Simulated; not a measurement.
## Run report: MgO, molecular dynamics (part 2 of 2)

Continued. System: MgO (24 atoms in the cell). Method: DFT, PBEsol, plane waves, PAW, no spin polarisation; cutoff 420 eV, 4×2×4 k-mesh, Fermi–Dirac smearing of 0.039 eV. The structure was built on a prototype by a generator. The geometry comes from this level: r2SCAN. It belongs to a series of runs on one base structure; here: nve at 450 K.

Geometry of the input (Å; fractional positions):
```
5.8461  0.0000  0.0000
-4.3846  7.5943  0.0000
0.0000  0.0000  5.0921
Mg 0.0000  0.0000  0.0000
Mg 0.0000  0.0000  0.5000
O  0.1667  0.2222  0.2500
O  0.3333  0.1111  0.7500
Mg -0.0000  0.3333  0.0000
Mg -0.0000  0.3333  0.5000
O  0.1667  0.5556  0.2500
O  0.3333  0.4444  0.7500
Mg -0.0000  0.6667  0.0000
Mg -0.0000  0.6667  0.5000
O  0.1667  0.8889  0.2500
O  0.3333  0.7778  0.7500
Mg 0.5000  0.0000  0.0000
Mg 0.5000  0.0000  0.5000
O  0.6667  0.2222  0.2500
O  0.8333  0.1111  0.7500
Mg 0.5000  0.3333  0.0000
Mg 0.5000  0.3333  0.5000
O  0.6667  0.5556  0.2500
O  0.8333  0.4444  0.7500
Mg 0.5000  0.6667  0.0000
Mg 0.5000  0.6667  0.5000
O  0.6667  0.8889  0.2500
O  0.8333  0.7778  0.7500
```

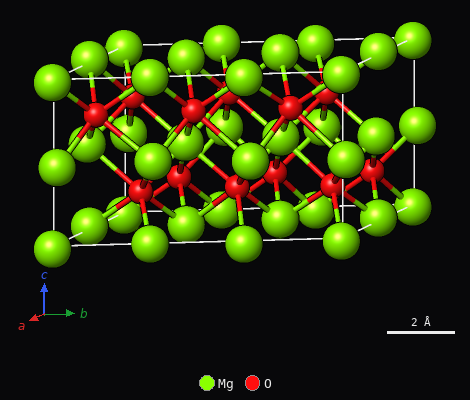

*The geometry at step 13 of the log (ball-and-stick view of the cell of the calculation, seen slightly off an axis).*

```
SCF converged after 7 iterations
Free energy (F): -29706.085889 eV
Harris-Foulkes:  -29706.085889 eV  (|F-HF|=1.46e-9)
Internal energy: -29706.085889 eV  (E = F + TS)
E sigma→0 (E₀):  -29706.085889 eV
Fermi energy:    10.284799 eV
--- Per-component energies (eV) ---
  E_band       = -3541.673673
  E_kinetic    = 3059.527508
  E_local      = -19487.605898  (includes V_loc(G=0)·N_el)
  E_nonlocal   = 1725.884635
  E_hartree    = 6749.593834
  E_xc         = -1246.991887
  E_vxc        = -1606.764355  (∫ρ·V_xc dr)
  E_paw        = -5195.394288  (= ΣΔE_a)
  E_vpaw       = -731.933253  (= ΣTr[D̂ρ^β])
  E_aug_tail   = 0.029978  (compensation charges beyond the density's cutoff)
  E_ewald      = -15312.259573
  E_core_change = 1.129802  (= ΣΔE_core)
  E_smearing   = -0.000000  (= −TS)
  E_closure    = -0.000000  (closes the sum)
  Σ components = -29706.085889   (vs F -29706.085889, Δ=0.00e0)
--- Forces (eV/Å), atoms counted from 1 ---
  atom   1  Mg    -0.18494500     0.39726368    -0.30878898
  atom   2  Mg     0.24511365    -0.47669129     0.70742193
  atom   3  O     -0.54544828    -0.86684483     0.19134252
  atom   4  O      0.28869238     0.00217079     0.56923186
  atom   5  Mg     0.08169159     0.87052070     0.07118964
  atom   6  Mg    -0.69500128     0.39584776    -0.01472545
  atom   7  O      0.27105096     0.65409146     0.03359337
  atom   8  O     -0.08199300     0.71443306     0.39289590
  atom   9  Mg     0.51984570    -0.59136965     0.44619726
  atom  10  Mg     0.60133627    -0.76676572     0.18766896
  atom  11  O     -0.05431246     0.08982880     0.33553707
  atom  12  O     -0.73363159    -0.37567422    -0.81406625
  atom  13  Mg     0.08038201     0.13614535     0.49539875
  atom  14  Mg    -0.23430629     0.05685132    -0.82006327
  atom  15  O      0.25517422    -0.47117085     0.38387814
  atom  16  O      0.02016782     0.22611607    -0.21396633
  atom  17  Mg     0.42381789     0.76782230     0.01803393
  atom  18  Mg     0.27974668     0.79461876    -0.97553640
  atom  19  O     -0.44867786    -0.36022662    -0.67653959
  atom  20  O      0.26946689    -0.18926398     0.11165030
  atom  21  Mg    -0.13733686    -0.54749739     0.46822454
  atom  22  Mg     0.21247644    -0.52098068    -0.89784668
  atom  23  O     -0.43395155     0.08865505    -0.35878664
  atom  24  O      0.00060013    -0.02791475     0.66806199
  max |Σ_I F_I| component: 4.15e-5 eV/Å
--- MD trajectory: 20 steps, t = 0.0 → 60.0 fs ---
  final state: T = 215.8 K   F+E_penalty+E_count = -29706.08588885 eV   E_kin = 0.641672 eV
  conserved energy: peak-to-peak 1.572e-2 eV (6.551e-4 eV/atom) over 60.0 fs
```

## File md.tsv
```
# step	time_fs	lagrangian_ev	e_kin_ev	conserved_ev	temperature_k	n_scf	instantaneous_pressure_gpa	pulay_correction_pressure_gpa	volume_ang3	basis_selection	selection_volumetric_strain	selection_max_deviatoric_strain	pulay_correction_read	pulay_correction_kernel_widenings	a_ang	b_ang	c_ang	alpha_deg	beta_deg	gamma_deg	quantum_kinetic_energy_ev	gyration_radius_ang	target_temperature_k	e_deformation_potential
0	0.000000	-2.9706790596e4	1.3378409889e0	-2.9705452755e4	450.0000	7	nan	nan	nan	nan	nan	nan	nan	nan	nan	nan	nan	nan	nan	nan	nan	nan	nan	0.0000000000e0
1	3.000000	-2.9706720442e4	1.2689388174e0	-2.9705451503e4	426.8239	7	nan	nan	nan	nan	nan	nan	nan	nan	nan	nan	nan	nan	nan	nan	nan	nan	nan	0.0000000000e0
2	6.000000	-2.9706529458e4	1.0813006979e0	-2.9705448157e4	363.7094	7	nan	nan	nan	nan	nan	nan	nan	nan	nan	nan	nan	nan	nan	nan	nan	nan	nan	0.0000000000e0
3	9.000000	-2.9706270429e4	8.2676764763e-1	-2.9705443662e4	278.0939	7	nan	nan	nan	nan	nan	nan	nan	nan	nan	nan	nan	nan	nan	nan	nan	nan	nan	0.0000000000e0
4	12.000000	-2.9706013952e4	5.7448657650e-1	-2.9705439465e4	193.2359	7	nan	nan	nan	nan	nan	nan	nan	nan	nan	nan	nan	nan	nan	nan	nan	nan	nan	0.0000000000e0
5	15.000000	-2.9705825575e4	3.8854227585e-1	-2.9705437032e4	130.6912	5	nan	nan	nan	nan	nan	nan	nan	nan	nan	nan	nan	nan	nan	nan	nan	nan	nan	0.0000000000e0
6	18.000000	-2.9705743263e4	3.0613229268e-1	-2.9705437130e4	102.9715	4	nan	nan	nan	nan	nan	nan	nan	nan	nan	nan	nan	nan	nan	nan	nan	nan	nan	0.0000000000e0
7	21.000000	-2.9705765759e4	3.2635524370e-1	-2.9705439404e4	109.7738	4	nan	nan	nan	nan	nan	nan	nan	nan	nan	nan	nan	nan	nan	nan	nan	nan	nan	0.0000000000e0
8	24.000000	-2.9705857898e4	4.1526261545e-1	-2.9705442635e4	139.6789	4	nan	nan	nan	nan	nan	nan	nan	nan	nan	nan	nan	nan	nan	nan	nan	nan	nan	0.0000000000e0
9	27.000000	-2.9705969176e4	5.2374016640e-1	-2.9705445435e4	176.1667	4	nan	nan	nan	nan	nan	nan	nan	nan	nan	nan	nan	nan	nan	nan	nan	nan	nan	0.0000000000e0
10	30.000000	-2.9706055297e4	6.0844072528e-1	-2.9705446857e4	204.6569	7	nan	nan	nan	nan	nan	nan	nan	nan	nan	nan	nan	nan	nan	nan	nan	nan	nan	0.0000000000e0
11	33.000000	-2.9706093151e4	6.4647439605e-1	-2.9705446676e4	217.4500	4	nan	nan	nan	nan	nan	nan	nan	nan	nan	nan	nan	nan	nan	nan	nan	nan	nan	0.0000000000e0
12	36.000000	-2.9706084635e4	6.3929919295e-1	-2.9705445336e4	215.0365	4	nan	nan	nan	nan	nan	nan	nan	nan	nan	nan	nan	nan	nan	nan	nan	nan	nan	0.0000000000e0
13	39.000000	-2.9706050022e4	6.0636801885e-1	-2.9705443654e4	203.9597	4	nan	nan	nan	nan	nan	nan	nan	nan	nan	nan	nan	nan	nan	nan	nan	nan	nan	0.0000000000e0
14	42.000000	-2.9706015304e4	5.7287419899e-1	-2.9705442429e4	192.6936	4	nan	nan	nan	nan	nan	nan	nan	nan	nan	nan	nan	nan	nan	nan	nan	nan	nan	0.0000000000e0
15	45.000000	-2.9705999746e4	5.5764299544e-1	-2.9705442103e4	187.5704	4	nan	nan	nan	nan	nan	nan	nan	nan	nan	nan	nan	nan	nan	nan	nan	nan	nan	0.0000000000e0
16	48.000000	-2.9706008896e4	5.6626259350e-1	-2.9705442633e4	190.4697	4	nan	nan	nan	nan	nan	nan	nan	nan	nan	nan	nan	nan	nan	nan	nan	nan	nan	0.0000000000e0
17	51.000000	-2.9706035042e4	5.9143553638e-1	-2.9705443606e4	198.9369	4	nan	nan	nan	nan	nan	nan	nan	nan	nan	nan	nan	nan	nan	nan	nan	nan	nan	0.0000000000e0
18	54.000000	-2.9706063566e4	6.1911006396e-1	-2.9705444456e4	208.2456	4	nan	nan	nan	nan	nan	nan	nan	nan	nan	nan	nan	nan	nan	nan	nan	nan	nan	0.0000000000e0
19	57.000000	-2.9706081724e4	6.3701606977e-1	-2.9705444708e4	214.2685	4	nan	nan	nan	nan	nan	nan	nan	nan	nan	nan	nan	nan	nan	nan	nan	nan	nan	0.0000000000e0
20	60.000000	-2.9706085889e4	6.4167178816e-1	-2.9705444217e4	215.8345	7	nan	nan	nan	nan	nan	nan	nan	nan	nan	nan	nan	nan	nan	nan	nan	nan	nan	0.0000000000e0
```

## Trajectory as extended XYZ (Å, eV, eV/Å), 4 of the 21 frames kept, from step=0 to step=20
```
24
Lattice="5.8461 0.0000 0.0000 -4.3846 7.5943 0.0000 0.0000 0.0000 5.0921" Properties=species:S:1:pos:R:3:forces:R:3 step=0 time_fs=0.0 energy=-29706.79060 temperature=450.0
Mg    0.0000    0.0000    0.0000    0.0000   0.0000   0.0000
Mg    0.0000    0.0000    2.5461    0.0000   0.0000   0.0000
O     0.0000    1.6876    1.2730    0.0000   0.0000   0.0000
O     1.4615    0.8438    3.8191    0.0000   0.0000   0.0000
Mg   -1.4615    2.5314    0.0000    0.0000   0.0000   0.0000
Mg   -1.4615    2.5314    2.5461    0.0000   0.0000   0.0000
O    -1.4615    4.2191    1.2730    0.0000   0.0000   0.0000
O     0.0000    3.3753    3.8191    0.0000   0.0000   0.0000
Mg   -2.9231    5.0629    0.0000    0.0000   0.0000   0.0000
Mg   -2.9231    5.0629    2.5461    0.0000   0.0000   0.0000
O    -2.9231    6.7505    1.2730    0.0000   0.0000   0.0000
O    -1.4615    5.9067    3.8191    0.0000   0.0000   0.0000
Mg    2.9231    0.0000    0.0000    0.0000   0.0000   0.0000
Mg    2.9231    0.0000    2.5461    0.0000   0.0000   0.0000
O     2.9231    1.6876    1.2730    0.0000   0.0000   0.0000
O     4.3846    0.8438    3.8191    0.0000   0.0000   0.0000
Mg    1.4615    2.5314    0.0000    0.0000   0.0000   0.0000
Mg    1.4615    2.5314    2.5461    0.0000   0.0000   0.0000
O     1.4615    4.2191    1.2730    0.0000   0.0000   0.0000
O     2.9231    3.3753    3.8191    0.0000   0.0000   0.0000
Mg    0.0000    5.0629    0.0000    0.0000   0.0000   0.0000
Mg    0.0000    5.0629    2.5461    0.0000   0.0000   0.0000
O     0.0000    6.7505    1.2730    0.0000   0.0000   0.0000
O     1.4615    5.9067    3.8191    0.0000   0.0000   0.0000
24
Lattice="5.8461 0.0000 0.0000 -4.3846 7.5943 0.0000 0.0000 0.0000 5.0921" Properties=species:S:1:pos:R:3:forces:R:3 step=7 time_fs=21.0 energy=-29705.76576 temperature=109.8
Mg    0.0217    0.0130   -0.1261   -0.0370  -0.4292   1.2567
Mg    0.0326    0.0874    2.4977   -0.2929  -0.3265  -0.4717
O    -0.1252    1.6381    1.2727    0.9244   0.7055  -0.6088
O     1.5552    0.9094    3.8471   -0.6723  -0.7654   0.0211
Mg   -1.4876    2.5474   -0.0268    0.0534  -0.3540   0.1767
Mg   -1.5077    2.6159    2.5203    0.6550  -0.5081   0.1193
O    -1.5381    4.2570    1.2790    0.4070  -0.3503  -0.3538
O     0.0008    3.4547    3.8472   -0.2569  -1.1407   0.1596
Mg   -2.8514    5.0229   -0.0909   -1.0365  -0.0152   0.5095
Mg   -2.9536    5.1567    2.4752   -0.4939  -0.7588   0.0201
O    -2.9873    6.7610    1.3101    0.5790   0.2955  -0.7732
O    -1.5601    5.8217    3.7182    1.1553   1.0859   1.0481
Mg    2.9715   -0.0004    0.0586   -0.3573   0.2154   0.0301
Mg    2.9801   -0.0521    2.6005   -0.2304   0.4656  -0.3527
O     2.9382    1.6899    1.3739   -0.2621  -0.3696  -1.1987
O     4.4259    0.8805    3.7495   -0.0065  -0.6150   0.8132
Mg    1.4128    2.5278    0.0233    0.1032  -0.0384  -0.0627
Mg    1.5887    2.5657    2.5506   -0.9698  -0.3073   0.4091
O     1.4117    4.1116    1.3044    0.1524   0.8545  -0.1274
O     2.9306    3.3387    3.7973    0.1294   0.4003   0.5664
Mg   -0.0331    5.0063    0.0878    0.6015   0.3419  -0.1676
Mg    0.0077    5.0240    2.6329    0.0637   0.3235  -0.5111
O    -0.0218    6.6914    1.2910   -0.0216   0.1657  -0.1952
O     1.4633    5.8031    3.8735   -0.1872   1.1249  -0.3070
24
Lattice="5.8461 0.0000 0.0000 -4.3846 7.5943 0.0000 0.0000 0.0000 5.0921" Properties=species:S:1:pos:R:3:forces:R:3 step=13 time_fs=39.0 energy=-29706.05002 temperature=204.0
Mg    0.0345   -0.0260   -0.0898   -0.1123  -0.0595  -0.1086
Mg    0.0251    0.1206    2.4104   -0.1810  -0.3979   0.9237
O    -0.0644    1.7141    1.1837    0.2073  -0.1056   0.8307
O     1.5168    0.8379    3.8634   -0.1215   0.3410  -0.7307
Mg   -1.5029    2.5174   -0.0279    0.1187  -0.4064   0.0528
Mg   -1.4709    2.6255    2.5128    0.2895  -0.6491   0.1512
O    -1.5335    4.2275    1.2324    0.0442  -0.1409   0.5467
O    -0.0348    3.3371    3.8843    0.4257   0.4619  -0.6639
Mg   -2.9068    4.9965   -0.1071    0.1080   0.8920   0.1735
Mg   -3.0275    5.1532    2.4213    0.7219   0.1732   0.6711
O    -2.9433    6.8100    1.2170   -0.1180  -0.5542   0.4935
O    -1.4502    5.9297    3.8193   -0.2228  -0.5652   0.0068
Mg    2.9691    0.0173    0.1000   -0.2693  -0.4630  -1.0491
Mg    2.9997   -0.0414    2.6084   -0.3100   0.1921   0.2167
O     2.9056    1.6423    1.2647    0.1495   0.7232   0.5861
O     4.4516    0.8090    3.8245   -0.4460   0.4749  -0.4206
Mg    1.3859    2.5167    0.0370    0.3165  -0.4073  -0.0893
Mg    1.5819    2.5566    2.5981   -0.6463  -0.5322  -0.0468
O     1.4062    4.1676    1.3127    0.4046   0.1683   0.1451
O     2.9499    3.3710    3.8602   -0.4603  -0.1357  -0.7132
Mg    0.0025    5.0019    0.1325   -0.3339   0.6081  -0.9534
Mg    0.0165    5.0296    2.6518   -0.4783   0.5259   0.1093
O    -0.0345    6.6784    1.2772    0.5472   0.4607   0.4003
O     1.4370    5.9037    3.8570    0.3665  -0.6043  -0.5319
24
Lattice="5.8461 0.0000 0.0000 -4.3846 7.5943 0.0000 0.0000 0.0000 5.0921" Properties=species:S:1:pos:R:3:forces:R:3 step=20 time_fs=60.0 energy=-29706.08589 temperature=215.8
Mg    0.0290   -0.0770   -0.0573   -0.1849   0.3973  -0.3088
Mg   -0.0062    0.0927    2.4410    0.2451  -0.4767   0.7074
O     0.0368    1.7569    1.2538   -0.5454  -0.8668   0.1913
O     1.4422    0.8048    3.7497    0.2887   0.0022   0.5692
Mg   -1.5045    2.4457   -0.0203    0.0817   0.8705   0.0712
Mg   -1.3962    2.5549    2.5240   -0.6950   0.3958  -0.0147
O    -1.4988    4.1832    1.2792    0.2711   0.6541   0.0336
O     0.0015    3.2895    3.8101   -0.0820   0.7144   0.3929
Mg   -2.9592    5.0662   -0.0863    0.5198  -0.5914   0.4462
Mg   -3.0123    5.1442    2.4515    0.6013  -0.7668   0.1877
O    -2.9083    6.7647    1.2052   -0.0543   0.0898   0.3355
O    -1.3646    5.9522    3.9334   -0.7336  -0.3757  -0.8141
Mg    2.9298   -0.0147    0.0248    0.0804   0.1361   0.4954
Mg    2.9739    0.0032    2.6245   -0.2343   0.0569  -0.8201
O     2.9034    1.6973    1.2412    0.2552  -0.4712   0.3839
O     4.3944    0.8174    3.8367    0.0202   0.2261  -0.2140
Mg    1.4139    2.4714    0.0368    0.4238   0.7678   0.0180
Mg    1.4810    2.4906    2.6318    0.2797   0.7946  -0.9755
O     1.4600    4.2751    1.3211   -0.4487  -0.3602  -0.6765
O     2.8934    3.3851    3.8094    0.2695  -0.1893   0.1116
Mg    0.0038    5.0685    0.0726   -0.1373  -0.5475   0.4682
Mg   -0.0313    5.0969    2.6587    0.2125  -0.5210  -0.8978
O     0.0477    6.7676    1.3265   -0.4340   0.0887  -0.3588
O     1.4802    5.9246    3.7473    0.0006  -0.0279   0.6681
```

## Summary

```json
{"quantity": "outcome", "value": "finished"}
{"quantity": "mean temperature over the second half", "value": "204 K"}
{"quantity": "trajectory", "value": "20 steps, 60 fs"}
{"quantity": "ensemble", "value": "nve"}
{"quantity": "temperature in the input", "value": "450 K"}
{"quantity": "time step", "value": "3.0 fs"}
{"quantity": "space group of the start (tolerance 0.01 Å)", "value": "P6₃/mmc (194)"}
{"quantity": "electrons treated", "value": "192"}
{"quantity": "potential energy (free energy of the electrons) (last step)", "value": "−29706.0859 eV"}
{"quantity": "Fermi energy (last step)", "value": "10.285 eV"}
{"quantity": "largest force (length of the vector) (last step)", "value": "1.289 eV/Å"}
{"quantity": "wall time", "value": "5.6 min (CPU time 22 min)"}
{"quantity": "peak memory", "value": "1.2 GiB"}
```

## Notes

So short a trajectory is not equilibrated.

Hardware used: 4 threads of Arm Neoverse N1. The host was shared with other jobs. The program was a development build.
